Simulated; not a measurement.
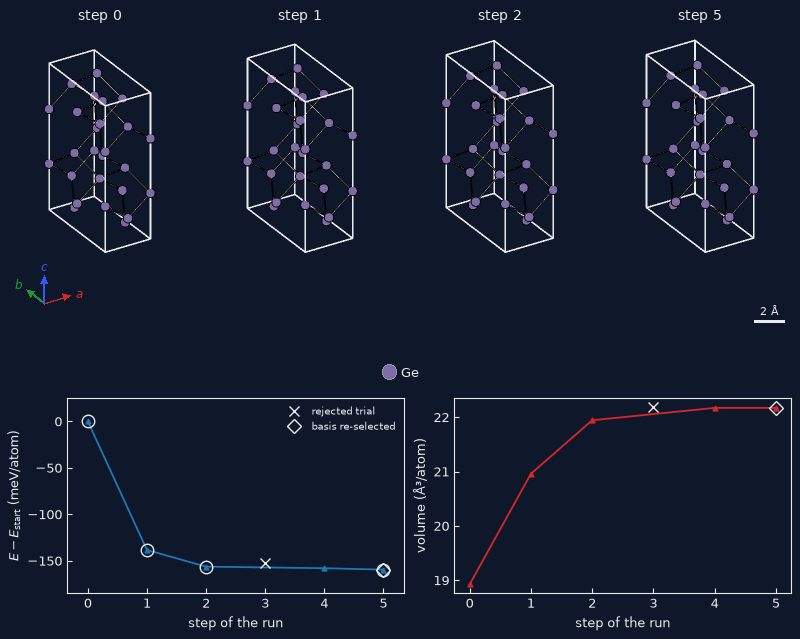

Frames of a relaxation of crystalline Ge (a generated structure, set up in Fddd) (coarse preliminary run), marked on the history of the run. A ball-and-stick model of the conventional cell (4 times the calculation's cell), seen from a free direction. Lengths and directions refer to the drawn axes.

The calculation used DFT PBE, scalar-relativistic, plane waves, PAW. Set-up: plane-wave cutoff 420 eV; k-point mesh 6 × 6 × 6; occupations gaussian; smearing width 0.1 eV; no spin polarisation; cell and atoms relaxed; force threshold 0.04 eV/Å; at most 70 steps.

Describe the path.

The largest moves relative to the cell, 0.032 Å, are those of Ge atoms. The volume changes by +17.2 %, with a 3.648 → 3.910 Å (+7.2 %), b 7.292 → 7.621 Å (+4.5 %), c 11.383 → 11.905 Å (+4.6 %). Near-neighbour distances that change, for instance: Ge–Ge 2.324 → 2.507 Å, Ge–Ge 2.476 → 2.562 Å. Bond angles that change, for instance: Ge–Ge–Ge 110.8° → 113.4°. The space group stays Fddd (No. 70). After 3 accepted moves (5 points after the start) the energy has fallen by 159 meV per atom. Largest force component: 1.2 eV/Å at the start, 0.0082 eV/Å at the end. Pressure: 15.23 GPa at the start and 0.11 GPa at the end. The line search rejected the trial step at point 3 of the run, counted from 0. The SCF was repeated once at an unchanged geometry on a basis and grid sized afresh for the cell, which shifted the energy by 1.5 meV per atom at most. Energy changes below include the shifts from bases selected anew. From step 0 to 1: volume +10.8 %, energy −138 meV per atom. From step 1 to 2: Ge atoms move most (0.02 Å), volume +4.7 %, energy −17.9 meV per atom. From step 2 to 5: volume +1.0 %, energy −3.2 meV per atom.

Cost: the PBE cell relaxation behind this (4 atoms in its input) needed 39 s of wall time on one thread of Arm Neoverse V2, with a peak memory of 0.42 GiB. Command: `dft run input.yaml --threads 1 --pin off --max-ram 2560MiB --backend cpu --events-out ev --progress --plain --runs-dir out`. The host was shared, so the time is rough. The program was a development build.
